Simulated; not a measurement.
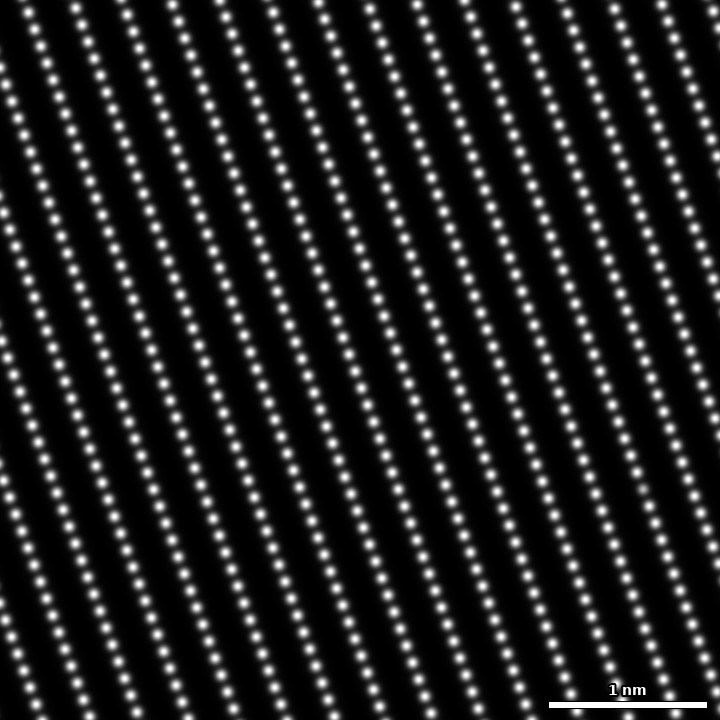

Dark-field STEM-like image of Bi (P6_3/mmc, No. 194) along [310]. Simulation: incoherent imaging, intensity Z^1.8 per atom, probe width 0.58 Å, thin sample. The probe carries 15 % of its weight in a tail 2.5 times as wide.

The sample is 3 repeats (27.8 Å) thick. One point defect was put into the perfect crystal, without relaxing the atoms around it. Brightness is counted from the darkest point of the image. Host structure: coordinates from a relaxation with the program, DFT, r2SCAN, plane waves (500 eV) with PAW, scalar-relativistic; the starting structure was generated, so it need not be a known form of this composition.

Where is the defect (in Å from the left and the top edge), and what does its contrast suggest?

At about 41 Å from the left and 31 Å from the top. The column is dimmer, which points to a vacancy or a lighter atom. The column holds 3 atoms (Bi) through the sample, and one Bi atom is replaced by As, so its peak drops to about 75 % of that of its equals.

Run time: the r2SCAN relaxation behind this (4 atoms in its input) took 80 s of wall time on one thread of Intel Xeon Platinum 8259CL (Skylake/Cascade Lake). The host was shared with other jobs. The program was a development build.
